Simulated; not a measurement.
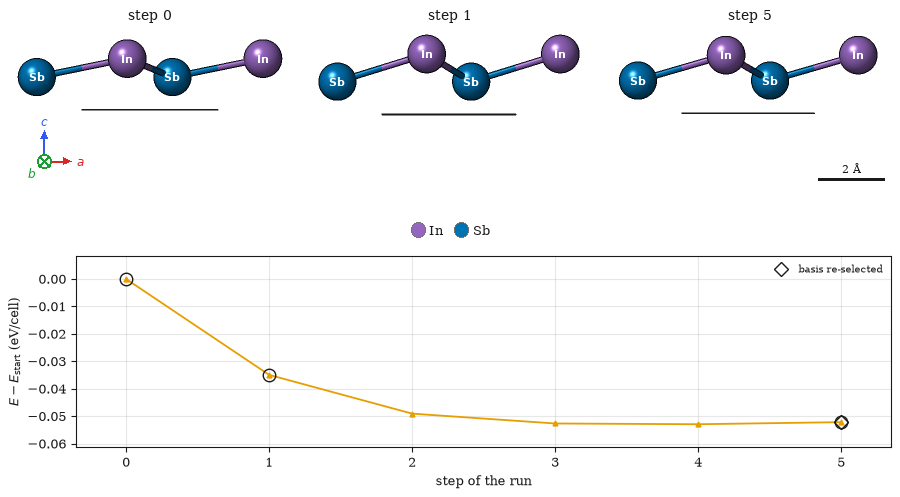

Frames of a relaxation of a slab of composition InSb, marked on the history of the run. A ball-and-stick model of the cell of the calculation, outlined in the plane, without the vacuum, seen along the b axis.

Theory: DFT PBE+D3(BJ), scalar-relativistic, plane waves, PAW. (plane-wave cutoff 420 eV; k-point mesh 12 × 12 × 1; occupations gaussian; smearing width 0.1 eV; no spin polarisation; cell and atoms relaxed; force threshold 0.005 eV/Å; at most 80 steps)

Q: What happens along the run?

A: The energy falls by 52.1 meV per cell of the calculation in 4 accepted moves (5 points after the start). The largest force component goes from 0.23 to 0.0022 eV/Å. The SCF was repeated once at an unchanged geometry on a basis and grid sized afresh for the cell, which shifted the energy by 0.8 meV per cell of the calculation at most. The largest moves relative to the cell and the layer's centre, 0.11 Å, are those of In and Sb atoms. By element the largest moves are In 0.11 Å, Sb 0.11 Å. In the plane the drawn cell goes a 4.769 → 4.645 Å (−2.6 %), b 4.769 → 4.645 Å (−2.6 %). Among the contacts that change: In–Sb 2.810 → 2.791 Å. Among the angles between lasting bonds that change: Sb–In–Sb 116.1° → 112.6°, In–Sb–In 116.1° → 112.6°. Energy changes below include the shifts from bases selected anew. From step 0 to 1: In and Sb atoms move most (0.14 Å), energy −34.9 meV per cell of the calculation. From step 1 to 5: In and Sb atoms move most (0.03 Å), energy −17.2 meV per cell of the calculation.

Time and hardware: a run of the PBE+D3(BJ) cell relaxation behind this (2 atoms in its input) took 2.4 min of wall time on one thread of Arm Neoverse V1, with a peak memory of 0.66 GiB. The command was `dft run input.yaml --threads 1 --pin off --max-ram 2560MiB --backend cpu --events-out ev --progress --plain --runs-dir out`. The host was shared, and the program was a development build.
